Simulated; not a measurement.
System: Tm3Pt.

```
Tm Pt
1.0
     7.23343    0.00000    0.00000
     0.00000    7.23343    0.00000
     0.00000    0.00000    7.23343
Tm Pt
12 4
Direct
  0.25000 0.25000 0.25000
  0.75000 0.75000 0.25000
  0.75000 0.25000 0.75000
  0.25000 0.75000 0.75000
  0.75000 0.25000 0.25000
  0.25000 0.75000 0.25000
  0.25000 0.25000 0.75000
  0.75000 0.75000 0.75000
  0.50000 0.00000 0.00000
  0.00000 0.50000 0.00000
  0.00000 0.00000 0.50000
  0.50000 0.50000 0.50000
  0.00000 0.00000 0.00000
  0.50000 0.50000 0.00000
  0.50000 0.00000 0.50000
  0.00000 0.50000 0.50000
```

Space group Fm-3m; a structure generated by program, which may or may not match a known phase; computed without spin polarisation; no Hubbard U on the f states and no spin–orbit coupling.

All numbers below come from DFT PBE, scalar-relativistic, plane waves, PAW; 4f electrons in the core of a trivalent norm-conserving potential.

What will maps of the valence pseudo-density and electron localisation function show?

Tm–Tm (3.13 Å): ρ at the midpoint is about 0.13 e/Å³; the ELF is about 0.10 at the midpoint (no localised pair shows between them).
Tm–Pt (3.13 Å): ρ at the midpoint is about 0.2 e/Å³; the ELF is about 0.30 at the midpoint.

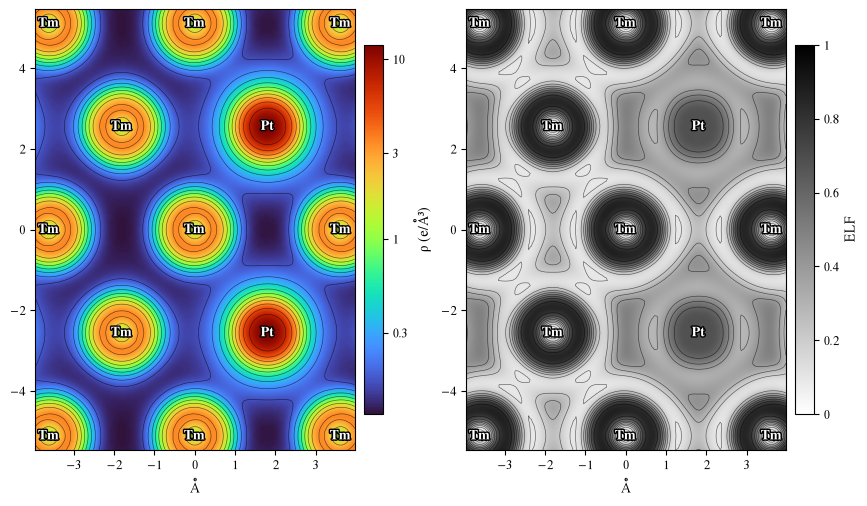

Computed valence pseudo-density and electron localisation function on the (101) plane of the conventional cell, in this order. 

Core electrons are replaced by pseudopotentials, and the valence fields are smoothed inside the atomic spheres.

Cost: the PBE cell relaxation behind this (4 atoms in its input) took 2.9 min on one thread of Arm Neoverse N1, with a peak memory of 0.6 GiB. The command was `dft run input.yaml --threads 1 --pin off --max-ram 2560MiB --backend cpu --events-out ev --progress --plain --runs-dir out`. The host was shared, and the program was a development build.
